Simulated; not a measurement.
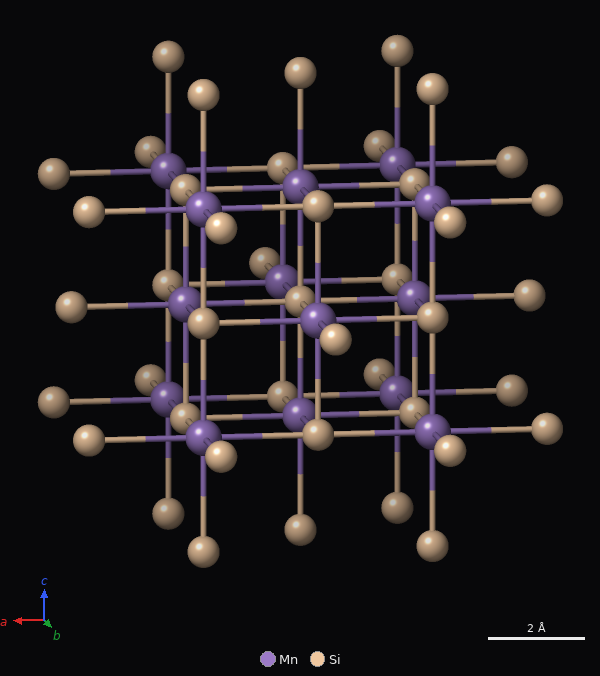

Reference structure: crystalline MnSi (a generated structure, set up in Fm-3m). Style: ball-and-stick. Shown: the conventional cell (4 times the calculation's cell), from a free direction. Lengths and directions refer to the drawn axes.

All numbers below come from DFT, PBE, PAW with the program's default frozen-core files, scalar-relativistic. Set-up: plane-wave cutoff 420 eV; k-point mesh 15 × 15 × 15; occupations fermi dirac; smearing width 0.05 eV; collinear spin.

Change: The cell is strained by −1.0 % along c and +0.5 % across it (volume 0.0 %), the atoms keeping their fractional coordinates. No relaxation follows.

Predict the response.

Answer. The energy rises by 1.2 meV per atom. The pressure goes from 0.0 to 0.1 GPa. The principal stresses (compression positive) are 1.8 GPa along c and −0.8 GPa across it. All forces vanish by symmetry. The absolute magnetisation stays at 2.83 μB per cell. Some distances before and after: Mn–Si 2.422 → 2.398 to 2.435 Å. The space group (tolerance 0.01 Å) goes from Fm-3m (No. 225) to I4/mmm (No. 139).

Of two timed runs behind this (inputs of 2 atoms), the shorter took 31 s of wall time and the longer 39 s, on one thread (processor not recorded). Launch command: `dft run input.yaml --threads 1 --pin off --max-ram 3072MiB --backend cpu --events-out ev --progress --plain --runs-dir out`. The program was a development build.
